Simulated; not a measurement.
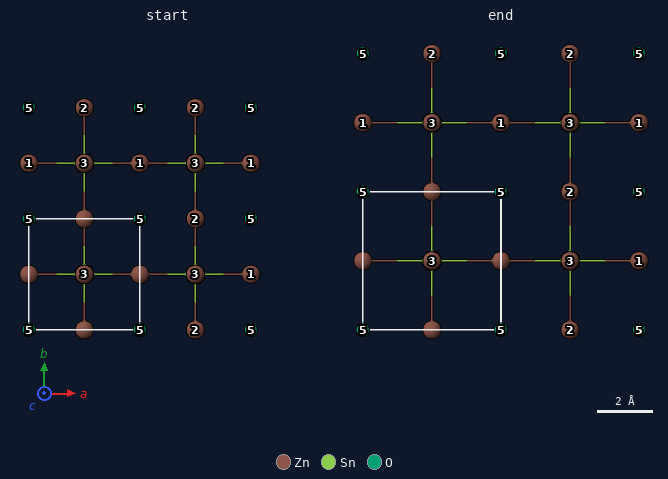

The structure of crystalline Zn3SnO (a generated structure, set up in Pm-3m) (coarse preliminary run) before (left) and after (right) a relaxation, at one scale.

A ball-and-stick model of the cell of the calculation, repeated 2 × 2 × 1 with one cell outlined, seen along the c axis.

Theory: DFT PBE, scalar-relativistic, plane waves, PAW.

Input
```yaml
crystal:
  lattice:
    - [4.08997451, 0.0, 0.0]
    - [0.0, 4.08997451, 0.0]
    - [0.0, 0.0, 4.08997451]
  atoms:
    - { symbol: Zn, position: [0.0, 0.5, 0.5] }
    - { symbol: Zn, position: [0.5, 0.0, 0.5] }
    - { symbol: Zn, position: [0.5, 0.5, 0.0] }
    - { symbol: Sn, position: [0.5, 0.5, 0.5] }
    - { symbol: O, position: [0.0, 0.0, 0.0] }
basis:
  ecutwfc: 420
kpoints:
  mp_grid: { grid: [4, 4, 4] }
hamiltonian:
  xc: pbe
scf:
  occupations: { method: gaussian, width: 0.1 }
  lower_state_search: "off"
output:
  forces: true
  stress: true
  eigenvalues: true
relax:
  adjacent_minimum: "off"
  f_tol: 0.04
  max_steps: 70
  cell: { stress_tol: 0.4 }
```

Run as
```bash
dft run input.yaml --threads 1 --pin off --max-ram 2560MiB --backend cpu --events-out ev --progress --plain --runs-dir out
```

**Describe what moved and what it gained.**

No atom moves by more than 0.005 Å relative to the cell. The drawn cell changes as follows: a = b = c 4.090 → 5.087 Å (+24.4 %); the volume changes by +92.4 %. Some distances before and after: Zn1–Sn4 2.045 → 2.544 Å. The space group stays Pm-3m (No. 221). The energy falls by 9.410 eV per cell of the calculation in 7 accepted moves (9 points after the start). All forces vanish by symmetry, so only the cell relaxes. The pressure goes from 91.47 to 0.10 GPa. The SCF was repeated twice at an unchanged geometry on a basis and grid sized afresh for the cell, which shifted the energy by 0.660 eV per cell of the calculation at most. Cost: 52 s on 1 thread of AMD EPYC (Zen 3), with other jobs on the host, peak memory 0.44 GiB.

Limits of the set-up: the k-point mesh may be coarse for a cell with partly filled bands.
